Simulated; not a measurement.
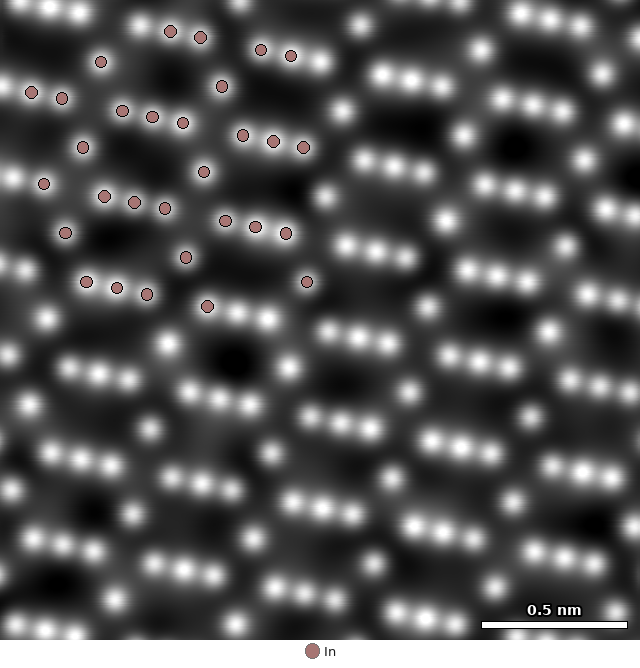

Integrated-DPC-like image of In (Pm-3n, No. 223) along [110]. Simulated as the projected potential of neutral atoms (B = 0.5 Å²) blurred by a 0.55 Å probe, the thin-sample limit of integrated differential phase contrast. A slight drift and the speckle of an amorphous layer were added. Atomic positions: the end point of a relaxation with the program, DFT PBE, scalar-relativistic, plane waves, PAW; the starting structure was generated, so it need not be a known form of this composition.

Coloured dots in one corner mark the columns of the model.

Q: Describe what the image shows.

A: The columns repeat on a rectangular net of 3.04 × 4.30 Å (plane group p2mm). All columns are alike (In). The shortest distance between visible columns is 1.08 Å in projection. Along the beam the structure repeats every 8.61 Å (by the cell; the image doesn't show it).

The PBE cell relaxation behind this (8 atoms in its input) needed 80 s of wall time on one thread (processor not recorded). The program was a development build.
